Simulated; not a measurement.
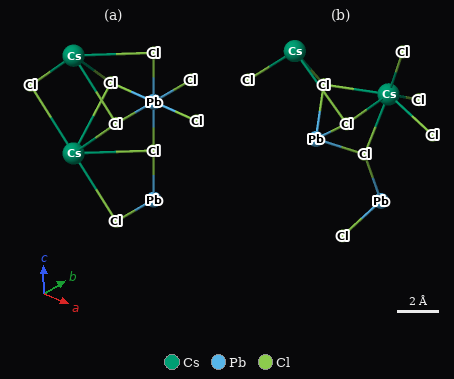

Left: perfect CsPbCl₃. Right: the same region with a pair of point defects, after relaxing the atoms in a supercell of 40 sites. Style: ball-and-stick. Shown: the atoms within 6.0 Å of one point, in a slice 5.0 Å thick across the line of sight, from a free direction.

Method: DFT, PBEsol, PAW, plane waves. Settings: plane-wave cutoff 420 eV; k-point mesh 1 × 1 × 1; mesh shifted by (0.25, 0.25, 0.25); no spin polarisation. Fermi-Dirac smearing of 0.01 eV. The axes drawn are those of the host's conventional cell.

What kind of defect was made?

A lead atom is replaced by caesium and a caesium atom is replaced by lead, the two sites 4.9 Å apart.

The charge state of the cell is 0.

How does the lattice respond?

In the host the Pb atom has 6 Cl at 2.81 Å; the Cs atom ends with 6 Cl at 3.16 to 3.37 Å. In the host the Cs atom has 12 Cl at 3.97 Å; the Pb atom ends with 5 Cl at 2.71 to 3.01 Å. Of the host's atoms, a chlorine atom moves furthest from its site, by 1.53 Å. The Cs atom itself moves about 0.59 Å from where it was put, the exact value depending on how a shift of the host is counted. The Pb atom itself moves about 1.49 Å from where it was put, the exact value depending on how a shift of the host is counted.

Cost: the PBEsol relaxation behind this (40 atoms in its input) took 4.1 min on 7 threads of Arm Neoverse V2. The command was `dft run in.yaml --threads 7 --pin off --max-ram 13300MiB --runs-dir r --events-out ev --progress --plain`. The machine was shared with other jobs. The program was a development build.
